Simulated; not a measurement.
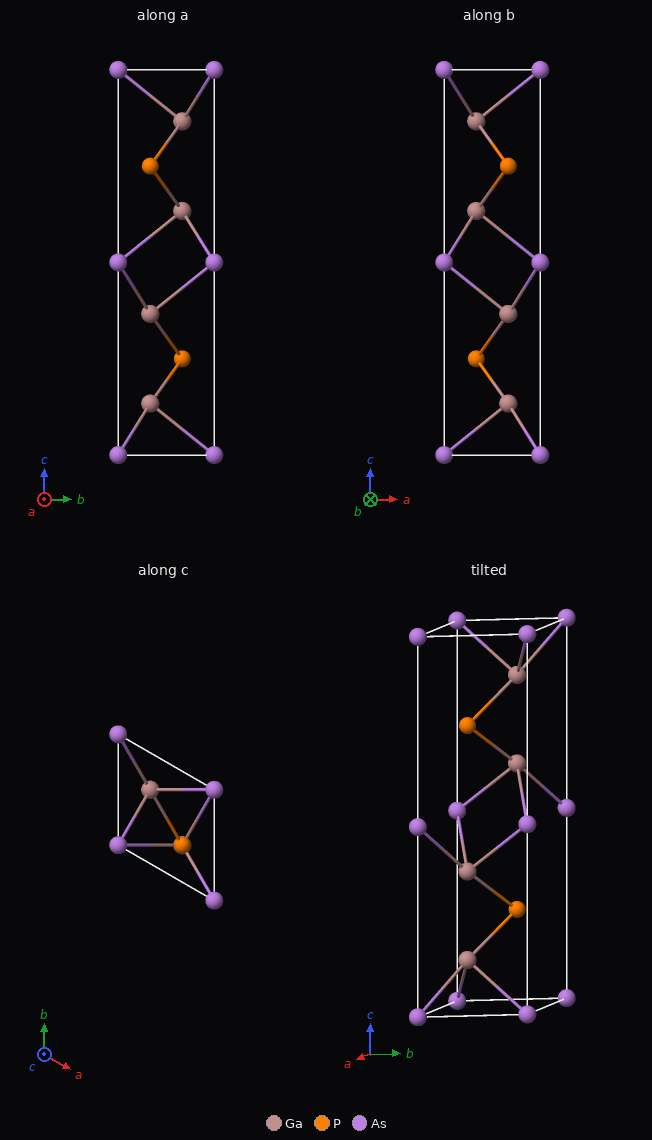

We look at a ball-and-stick model of the crystal along the a axis, along the b axis, along the c axis and slightly off an axis. The lines enclose the conventional unit cell; boundary atoms appear with their images.

Lattice parameters: a = 3.6659 Å, b = 3.6659 Å, c = 12.7311 Å, α = 90.000°, β = 90.000°, γ = 120.000°.

Give the structure in the form of a CIF with its space group and independent sites, with free fractional coordinates to two decimals.

Answer.
```cif
data_structure
_symmetry_space_group_name_H-M 'P 63/m m c'
_symmetry_Int_Tables_number 194
_cell_length_a 3.6659
_cell_length_b 3.6659
_cell_length_c 12.7311
_cell_angle_alpha 90.000
_cell_angle_beta 90.000
_cell_angle_gamma 120.000
_cell_volume 148.17
loop_
_atom_site_label
_atom_site_type_symbol
_atom_site_symmetry_multiplicity
_atom_site_Wyckoff_symbol
_atom_site_fract_x
_atom_site_fract_y
_atom_site_fract_z
_atom_site_occupancy
Ga1 Ga 4 f 0.3333 0.6667 0.63 1
P1 P 2 c 0.3333 0.6667 0.25 1
As1 As 2 a 0.00 0.00 0.00 1
```

The structure comes from a structure type filled with these elements by a generator (whether the compound takes this form wasn't checked). The structure drawn was relaxed with the program, DFT PBE, scalar-relativistic, plane waves, PAW.

A run of the PBE cell relaxation behind this (8 atoms in its input) took 92 s of wall time on one thread of Intel Xeon at 2.6 GHz (Ice Lake), with a peak memory of 0.71 GiB. Command: `dft run input.yaml --threads 1 --pin off --max-ram 2560MiB --backend cpu --events-out ev --progress --plain --runs-dir out`. The host was shared, so the time is rough. The program was a development build.
